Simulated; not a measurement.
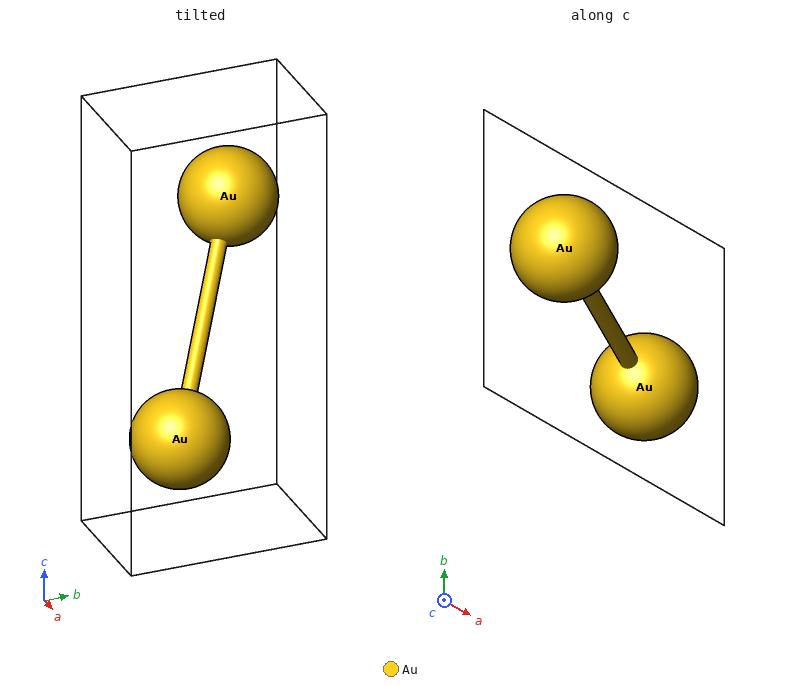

The structure above is drawn in ball-and-stick style and viewed slightly off an axis and along the c axis. Lines trace the edges of the unit cell.

Au, a = 2.920 Å, b = 2.917 Å, c = 4.887 Å, α = 90.00°, β = 90.00°, γ = 120.04°. Within 0.01 Å the space group is P6_3/mmc (No. 194), primitive hexagonal: hexagonal close-packed (Mg type). The cell started as a structure type filled with this element by a generator (whether the element takes this form wasn't checked). Earlier steps of the study may have refined or changed the cell and positions. A calculation with the program used it as input.

This one geometry was computed with an electronic-structure code (DFT, plane waves, PAW) at three levels of theory: LDA, PBE and r2SCAN.

Which level gives the highest pressure at this volume, and what does that say about its equilibrium volume?

Highest: PBE (0.0 GPa), which points to the largest equilibrium volume. Lowest, with the smallest volume: LDA (-12.4 GPa). Levels within 0.5 GPa of each other can't be told apart.

How does the band gap change with the level of theory?

All levels give a metal.

Collect the results in a table.

| level | cutoff (eV) | k-mesh of the run's cell | gap (eV) | pressure (GPa) |
| --- | --- | --- | --- | --- |
| LDA | 420 | 22×22×12 | metal | -12.4 |
| PBE | 420 | 22×22×12 | metal | 0.0 |
| r2SCAN | 500 | 22×22×12 | metal | -3.4 |

Gaps are taken on the k-mesh or band path of each run.

Wall time of the runs with 2 atoms in the input: PBE single point, 74 s; LDA single point, 75 s; r2SCAN single point, 2.3 min. They ran on one thread of Arm Neoverse V2. Launch command: `dft run input.yaml --threads 1 --pin off --max-ram 2560MiB --backend cpu --events-out ev --progress --plain --runs-dir out`. Each time covers all that its run computed. The hosts were shared, and the program was a development build.
